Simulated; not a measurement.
# Calculations on Nb$_{16}$H

### Relaxation

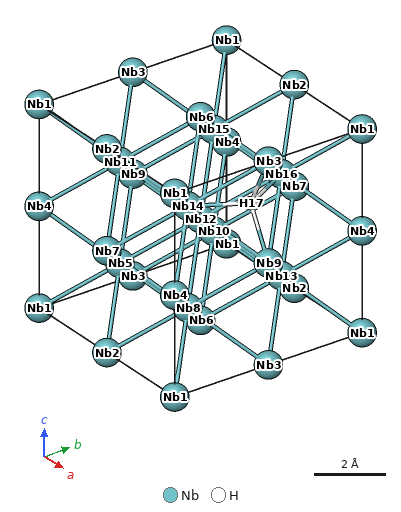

This is the input geometry for a relaxation of a defect cell of composition Nb₁₆H. A ball-and-stick model of the cell of the calculation, seen from a free direction.

It is an interstitial H in bcc Nb. The run was meant to prepare an end point of a later path (interstitial hop) calculation, from a guessed geometry; whether the relaxed structure still is that end point isn't judged here.

All numbers below come from DFT PBE, scalar-relativistic, plane waves, PAW.

Input
```yaml
crystal:
  lattice:
    - [6.6, 0.0, 0.0]
    - [0.0, 6.6, 0.0]
    - [0.0, 0.0, 6.6]
  atoms:
    - { symbol: Nb, position: [0.0, 0.0, 0.0] }
    - { symbol: Nb, position: [0.5, 0.0, 0.0] }
    - { symbol: Nb, position: [0.0, 0.5, 0.0] }
    - { symbol: Nb, position: [0.0, 0.0, 0.5] }
    - { symbol: Nb, position: [0.25, 0.25, 0.25] }
    - { symbol: Nb, position: [0.5, 0.5, 0.0] }
    - { symbol: Nb, position: [0.5, 0.0, 0.5] }
    - { symbol: Nb, position: [0.75, 0.25, 0.25] }
    - { symbol: Nb, position: [0.0, 0.5, 0.5] }
    - { symbol: Nb, position: [0.25, 0.75, 0.25] }
    - { symbol: Nb, position: [0.25, 0.25, 0.75] }
    - { symbol: Nb, position: [0.5, 0.5, 0.5] }
    - { symbol: Nb, position: [0.75, 0.75, 0.25] }
    - { symbol: Nb, position: [0.75, 0.25, 0.75] }
    - { symbol: Nb, position: [0.25, 0.75, 0.75] }
    - { symbol: Nb, position: [0.75, 0.75, 0.75] }
    - { symbol: H, position: [0.8805369, 0.4921806, 0.7443206] }
basis:
  ecutwfc: 420.0
kpoints:
  mp_grid: { grid: [3, 3, 3] }
hamiltonian:
  xc: pbe
scf:
  occupations: { method: gaussian, width: 0.15 }
  lower_state_search: "off"
relax:
  f_tol: 0.03
  max_steps: 60
  adjacent_minimum: "off"
```

Run as
```bash
dft run input.yaml --threads 4 --pin off --max-ram 10240MiB --backend cpu --events-out ev --progress --plain --runs-dir out
```

**What does the optimiser find from here?**

The largest move is that of H17, 0.068 Å along [−2 3 2]. By element the largest moves are H 0.068 Å, Nb 0.061 Å. The lattice vectors keep their values. Some distances before and after: Nb9–H17 1.796 → 1.900 Å, Nb3–Nb14 2.858 → 2.951 Å, Nb14–Nb16 3.300 → 3.212 Å, Nb14–H17 1.816 → 1.901 Å. Among the angles between lasting bonds that change: Nb3–H17–Nb16 98.5° → 101.8°, Nb9–H17–Nb14 104.6° → 101.9°, Nb3–H17–Nb9 128.8° → 126.1°. The energy falls by 0.149 eV per cell of the calculation in 2 accepted moves (4 points after the start). The largest force component goes from 1.3 to 0.006 eV/Å. The line search rejected the trial step at point 1 of the run, counted from 0. 1 step only repeated the SCF at the same geometry.

Final geometry:

```
CELL_PARAMETERS angstrom
6.60000 0.00000 0.00000
0.00000 6.60000 0.00000
0.00000 0.00000 6.60000
ATOMIC_POSITIONS crystal
Nb 0.99860 0.99957 0.99959
Nb 0.49804 0.99953 0.99942
Nb 0.00590 0.49955 0.00634
Nb 0.99863 0.99956 0.49977
Nb 0.25263 0.24981 0.24965
Nb 0.50026 0.49954 0.00060
Nb 0.49805 0.99953 0.49997
Nb 0.75195 0.24972 0.24969
Nb 0.00595 0.49955 0.49294
Nb 0.25264 0.74933 0.24966
Nb 0.25031 0.24853 0.74967
Nb 0.50027 0.49954 0.49875
Nb 0.75199 0.74937 0.24969
Nb 0.74475 0.24285 0.74969
Nb 0.25032 0.75056 0.74967
Nb 0.74480 0.75616 0.74968
H 0.87547 0.49948 0.74954
```

After the run, drawn alike:

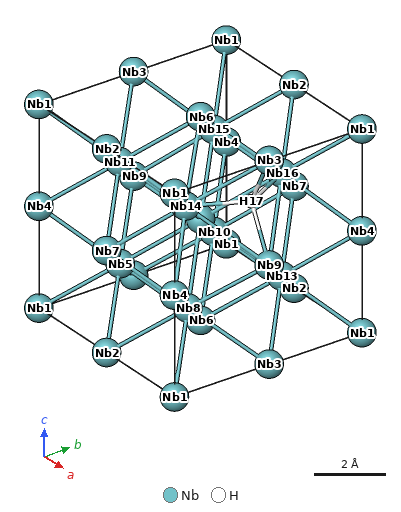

Limits of the set-up: the periodic images lie only 6.6 Å apart, so the values are limited by the cell's size.

### Relaxation

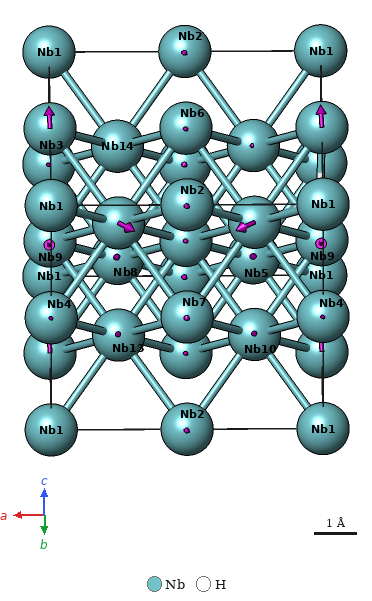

This is a relaxation of a defect cell of composition Nb$_{16}$H. The starting structure is drawn; purple arrows show the displacements, 10 times their true length.

Style: ball-and-stick. Shown: the cell of the calculation, from a free direction.

It is an interstitial H in bcc Nb. The run was meant to prepare an end point of a later path (interstitial hop) calculation, from a guessed geometry; whether the relaxed structure still is that end point isn't judged here.

Computed with an electronic-structure code, DFT PBE, scalar-relativistic, plane waves, PAW. (plane-wave cutoff 420 eV; k-point mesh 3 × 3 × 3; occupations gaussian; smearing width 0.15 eV; no spin polarisation; atoms relaxed in a fixed cell; force threshold 0.03 eV/Å; at most 60 steps)

**What happened in the run?**

The largest moves, 0.060 Å, are those of Nb and H atoms. By element the largest moves are H 0.060 Å, Nb 0.060 Å. The cell stays as it was. Among the contacts that change: Nb–Nb 2.858 → 2.951 Å, H–Nb 1.809 → 1.900 Å, Nb–Nb 3.300 → 3.212 Å, H–Nb 1.856 → 1.901 Å. Bond angles that change, for instance: Nb–H–Nb 98.9° → 101.8°, Nb–H–Nb 104.3° → 101.9°, Nb–H–Nb 128.3° → 126.1°. Over 2 accepted moves (4 points after the start) the energy falls by 0.145 eV per cell of the calculation. The largest force component goes from 1.2 to 0.0066 eV/Å. The line search rejected the trial step at point 1 of the run, counted from 0. 1 step only repeated the SCF at the same geometry. The run took 26 s on 4 threads of Intel(R) Xeon(R) 6975P-C (Granite Rapids), with other jobs on the host, peak memory 1.2 GiB.

Limits of the set-up: the periodic images lie only 6.6 Å apart, so the values are limited by the cell's size.

### Path

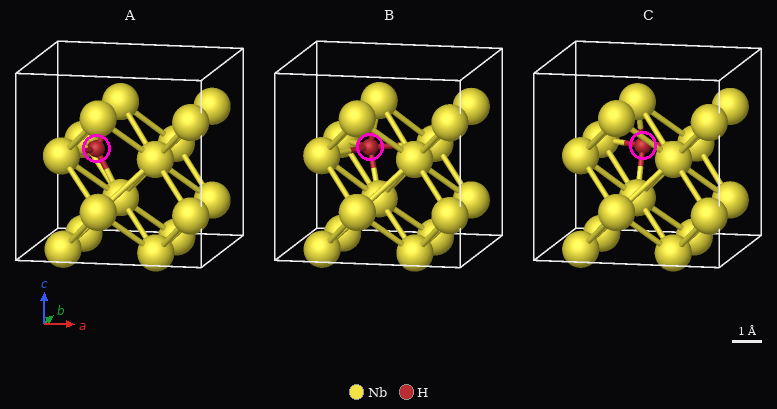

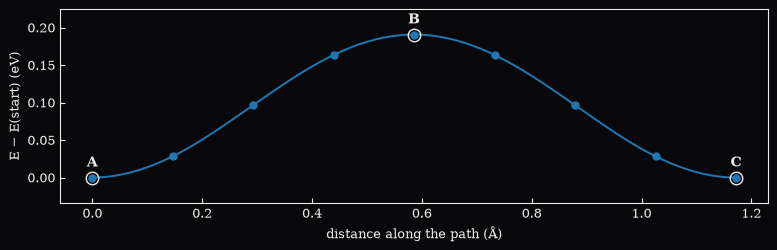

A nudged-elastic-band calculation for Nb with an interstitial H (17 atoms in the cell). Images are numbered from 0 (start) to 8 (end). Frames A to C are images 0, 4, 8. The picture is a ball-and-stick view of the simulation cell (origin moved), seen slightly off an axis. The moving atom is ringed, with any periodic copies. Bonds to atoms that aren't drawn are left out.

Level of theory: DFT PBE, scalar-relativistic, plane waves, PAW. Settings: plane-wave cutoff 420 eV; k-point mesh 3 × 3 × 3; Gaussian smearing 0.15 eV; 7 movable images; climbing image; force threshold 0.03 eV/Å; iteration limit 73; spring constant 10.0 eV/Å²; starting path by image-dependent pair potential.

What happens along the path, and what is the barrier?

Answer. The barrier is about 0.191 eV in both directions, with image 4 at the top; the ends have the same energy. The H atom travels furthest, 1.17 Å from end to end, along [1 1 0], on a straight line. At the highest image its nearest neighbour (Nb) is 1.83 Å away, against 1.90 Å at the start, and the surrounding atoms stand up to 0.04 Å off the mean of their end positions. The band converged in 6 iterations. The largest component of the band force went from 0.69 to 0.019 eV/Å. The climbing image converged on the top of the path. A check of its curvatures didn't confirm a first-order saddle.

Limits of the set-up: the periodic images lie only 6.6 Å apart, so the values are limited by the cell's size.

The run took 7.6 min on 4 threads of Intel(R) Xeon(R) 6975P-C (Granite Rapids), on a shared host, peak memory 3.7 GiB.
